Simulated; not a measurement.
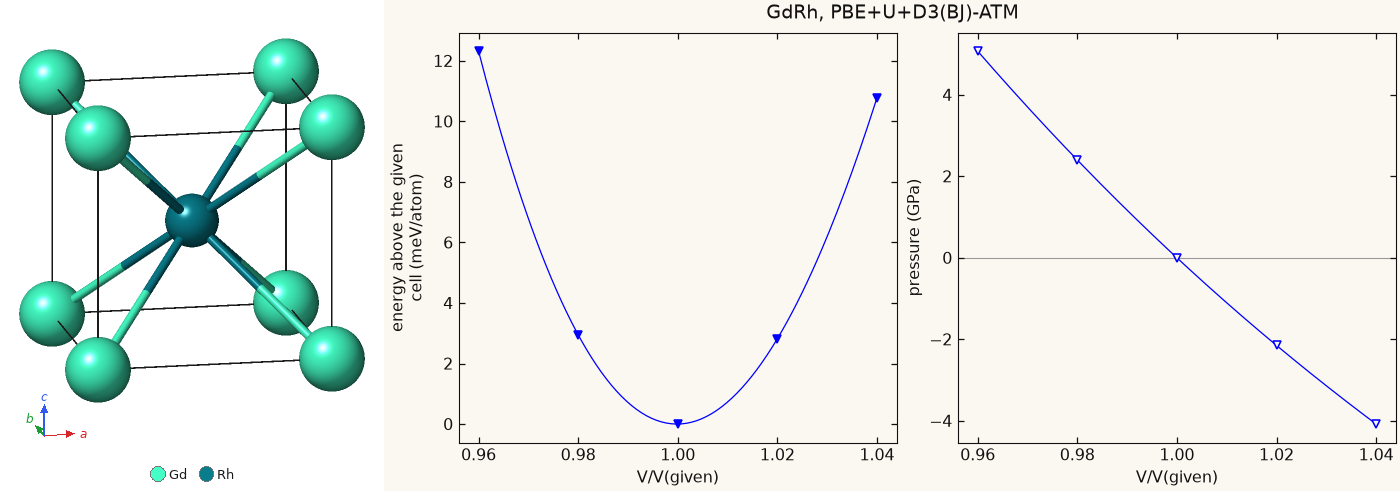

Energy above the given cell and pressure against V/V(given) for GdRh, space group Pm-3m (No. 221) (cell built by us, not taken from a database). The conventional cell is drawn beside the plot.

V(given) is 20.28 Å³/atom.

The energy above the given cell is 12.32 meV/atom at V/V(given) 0.96 and 10.78 meV/atom at 1.04; the lowest computed point is at V/V(given) 1.00 (0.00 meV/atom). The pressure falls from 5.07 GPa at V/V(given) 0.96 to −4.08 GPa at 1.04, and changes sign near 1.00. The bulk modulus is 114 GPa. The bulk modulus pressure slope is 4.53. The gap on the k mesh is 0 eV.

Computed with an electronic-structure code: plane-wave density functional theory, PAW datasets, Gaussian smearing 0.05 eV: equation of state, the given zero-pressure cell scaled in volume with shape and atoms relaxed (as far as symmetry leaves them free). Level: PBE with D3(BJ)-ATM, collinear spin. Hubbard U_eff: Gd 6 eV. The state reached is ferromagnetic.

- exact exchange fraction: 0
- fraction rule: fixed
- exchange screening: 0 1/Å
- wave cutoff: 420 eV
- k mesh: 8×8×8

Cell as given: a = 3.436 Å, b = 3.436 Å, c = 3.436 Å, α = 90.00°, β = 90.00°, γ = 90.00°; 2 atoms.

Keep in mind: filled bands differ between k-points; no spin-orbit coupling, which matters for these elements; state of the open shells carried from another run.

Input of one of the runs behind the figure:
```
crystal:
  lattice:
    - [3.4359987059, 0.0, 0.0]
    - [0.0, 3.4359987059, 0.0]
    - [0.0, 0.0, 3.4359987059]
  atoms:
    - { symbol: Gd, position: [0.0, 0.0, 0.0], spin: 7.8 }
    - { symbol: Rh, position: [0.5, 0.5, 0.5] }
basis:
  ecutwfc: 420
  ecutrho_ratio: 4
kpoints:
  mp_grid: { grid: [8, 8, 8] }
hamiltonian:
  xc: pbe
  dispersion: d3bjatm
  hubbard:
    sites:
      - { species: Gd, l: f, u_eff: 6.0, starting_ns: start.occupation_matrices }
    ns_hold: { iters: 6 }
scf:
  occupations: { method: gaussian, width: 0.05 }
  lower_state_search: "off"
output:
  forces: true
  stress: true
  eigenvalues: true
  populations: true
  hubbard: { sites: [{ species: Gd, l: f }] }
magnetization:
  spin_polarized: true
```

Launched with:
```bash
dft run input.yaml --threads 4 --pin off --max-ram 6144MiB --backend cpu --events-out ev --progress --plain --runs-dir out
```

Cost: 5 of the runs behind this (inputs of 2 atoms) needed 2.8 to 3.3 s of wall time each (median 3 s), on 4 threads of Arm Neoverse V1. The hosts were shared with other jobs. The program was a development build.
